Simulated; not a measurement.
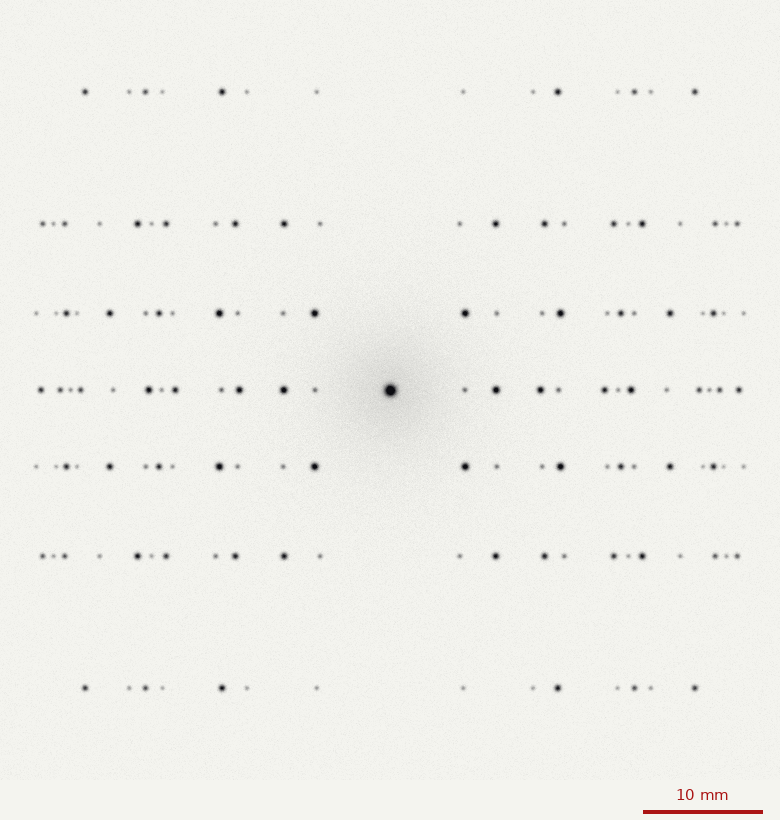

Simulated X-ray rotation photograph: Mo Kα radiation (λ = 0.7107 Å), cylindrical film of radius 28.65 mm unrolled, rotation axis vertical and normal to the beam, kinematic intensities without Lorentz or polarisation factors, the film spanning ±63° about the beam; spots down to d = 0.69 Å.

### What lattice repeat along the rotation axis do the layer lines give?

The first layer line lies 6.5 mm from the equator, so tan ν = 0.226, sin ν = 0.220 and the period is λ/sin ν = 3.23 Å. Further lines follow at 14.0, 25.2 mm.

The crystal is HfRu, space group Pm-3m (No. 221), a = 3.23 Å. Structure: coordinates from a relaxation with DFT, PAW plane waves, r2scan; the starting structure was generated, so it need not be a known form of this composition.

### About which axis was it rotated?

About [001] (or an equivalent direction), whose length in the conventional cell is 3.229 Å.

The run behind this (2 atoms in its input) took 22 s on 2 threads of Arm Neoverse V2, with a peak memory of 0.45 GiB. The host was shared, and the program was a development build.
